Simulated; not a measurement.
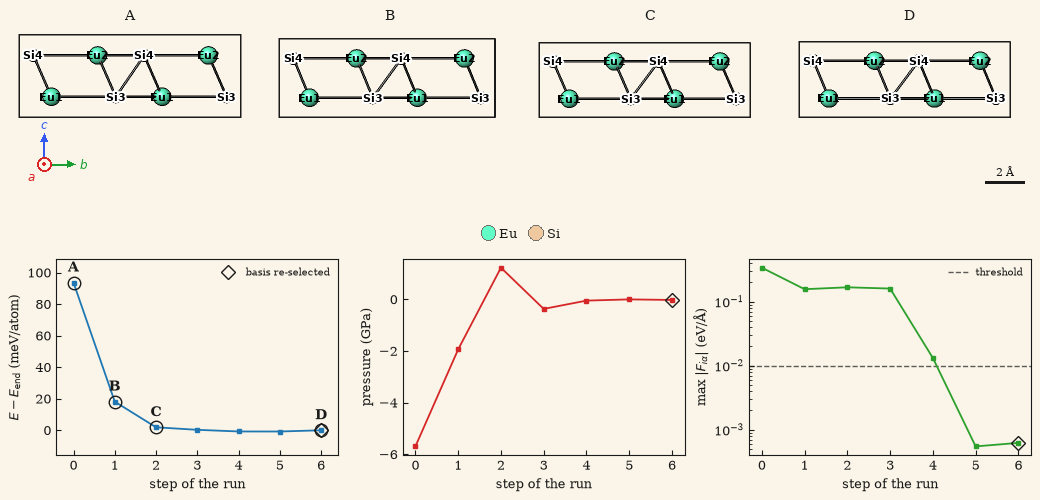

Frames of a relaxation of solid EuSi (built on the CrB type), marked on the history of the run. A ball-and-stick model of the conventional cell (2 times the calculation's cell), seen along the a axis. Lengths and directions refer to the drawn axes.

These are results of DFT PBEsol, scalar-relativistic, plane waves, PAW, not measurements. Settings: plane-wave cutoff 420 eV; k-point mesh 8 × 8 × 8; occupations gaussian; smearing width 0.05 eV; collinear spin; cell and atoms relaxed; force threshold 0.01 eV/Å; at most 60 steps.

### What happens along the run?

The energy falls by 93.7 meV per atom in 5 accepted moves (6 points after the start). Largest force component: 0.34 eV/Å at the start, 0.00062 eV/Å at the end. Pressure: −5.69 GPa at the start and −0.02 GPa at the end. The SCF was repeated once at an unchanged geometry on a basis and grid sized afresh for the cell, which shifted the energy by 0.8 meV per atom at most. The largest moves relative to the cell, 0.040 Å, are those of Eu1 and Eu2. Eu2 goes along +b. Largest moves by element: Eu 0.040 Å, Si 0.033 Å. The drawn cell changes as follows: a 4.323 → 4.456 Å (+3.1 %), b 11.423 → 10.876 Å (−4.8 %), c 4.259 → 3.898 Å (−8.5 %); the volume changes by −10.2 %. Some distances before and after: Eu1–Si3 3.321 → 3.169 Å, Si3–Si4 2.583 → 2.434 Å, Eu1–Si4 3.173 → 3.069 Å, Eu1–Si3 (another image) 3.223 → 3.180 Å. The space group stays Cmcm (No. 63). Energy changes below include the shifts from bases selected anew. From step 0 to 1: Eu atoms move most (0.05 Å), volume −7.3 %, energy −75.5 meV per atom. From step 1 to 2: Eu atoms move most (0.02 Å), volume −4.8 %, energy −16.3 meV per atom. From step 2 to 6: volume +1.8 %, energy −1.9 meV per atom.

```tsv
step	E − E(0), meV/atom	largest force component, eV/Å	pressure, GPa	volume, Å³/atom	note
0	0.00	0.3384	-5.69	26.291	
1	-75.54	0.1561	-1.93	24.362	
2	-91.81	0.1672	1.23	23.189	
3	-93.41	0.1598	-0.37	23.715	
4	-94.46	0.0132	-0.05	23.632	
5	-94.48	0.0005	0.00	23.612	
6	-93.71	0.0006	-0.02	23.612	same geometry, new basis
```

Limits of the set-up: 4f states are treated without a Hubbard U.

The PBEsol cell relaxation behind this (4 atoms in its input) took 2.1 min on 4 threads of Arm Neoverse V1, with a peak memory of 0.85 GiB. Command: `dft run input.yaml --threads 4 --pin off --max-ram 8192MiB --backend cpu --events-out ev --progress --plain --runs-dir out`. The host was shared, so the time is rough. The program was a development build.
